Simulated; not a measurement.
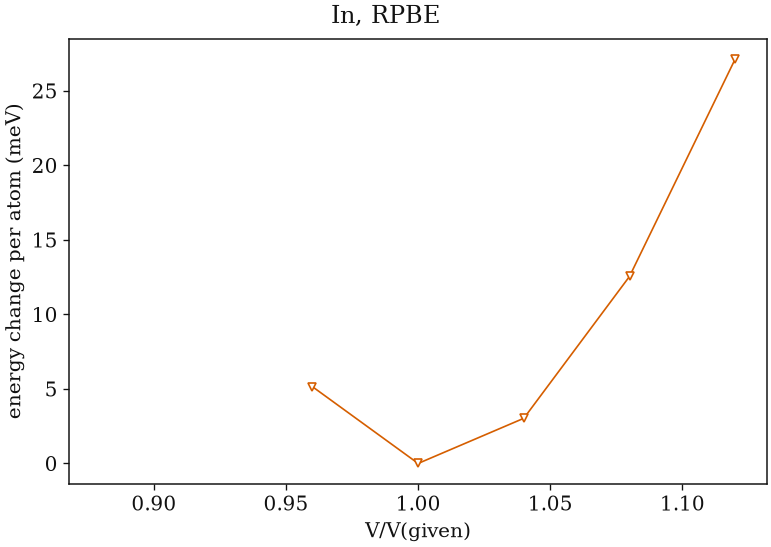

The figure shows the energy change per atom against V/V(given) for In, space group P6/mmm (No. 191).

Cell as given: a = 5.465 Å, b = 5.465 Å, c = 3.395 Å, α = 90.00°, β = 90.00°, γ = 120.00°; 3 atoms.

How it was computed, with an electronic-structure code: plane-wave DFT, scalar-relativistic PAW made under PBE with cores redone for the functional, no dispersion; the given relaxed cell is scaled uniformly, energy at zero smearing counts from the unscaled cell, pressure at the given Fermi-Dirac smearing is positive in compression. Level: RPBE, no spin polarisation.

```tsv
setting	value
wave cutoff	420 eV
smearing width	0.1 eV
k mesh	8×8×11
```

V(given) is 29.27 Å³/atom.

The points at V/V(given) 0.88 and 0.92 are left out of the plot. What values does the calculation give there?

```json
{"V/V(given)": "0.88", "energy change per atom (meV)": "50.43"}
{"V/V(given)": "0.92", "energy change per atom (meV)": "20.90"}
```

Timing: 7 timed runs behind this (RPBE equation of state; inputs of 3 atoms) took 2.8 to 4.4 s of wall time each (median 3.2 s), on 2 threads (processor not recorded). The program was a development build.
